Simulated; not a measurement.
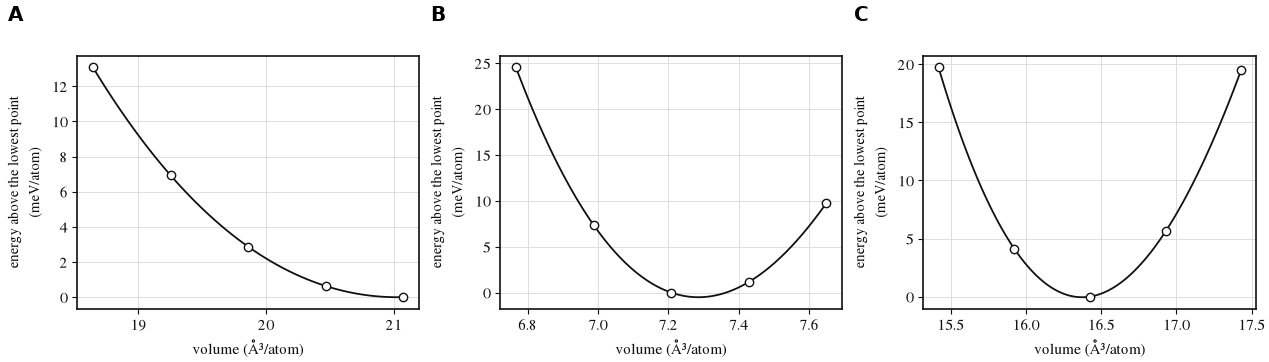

Each panel shows the energy above the lowest point against volume for one of these solids: BO, Fm-3m (No. 225); Li, Im-3m (No. 229); SnO, Fm-3m (No. 225).

Calculation (development build): equation of state of a cubic crystal from periodic Kohn-Sham density functional theory without spin, third-order Birch-Murnaghan fit to the free energies; pressure corrected for the finite basis. Level: r2SCAN.

### Match the panels to the solids.

A is Li (energy above the lowest point from 0.0 meV/atom to 13.1 meV/atom, V0 21.03 Å³/atom, B0 13 GPa); B is BO (energy above the lowest point from 0.0 meV/atom to 24.5 meV/atom, V0 7.285 Å³/atom, B0 195 GPa); C is SnO (energy above the lowest point from 0.0 meV/atom to 19.7 meV/atom, V0 16.37 Å³/atom, B0 103 GPa).

For BO, limits of the calculation: cubic model structure, not the ambient form.

For SnO, limits of the calculation: cubic model structure, not the ambient form.
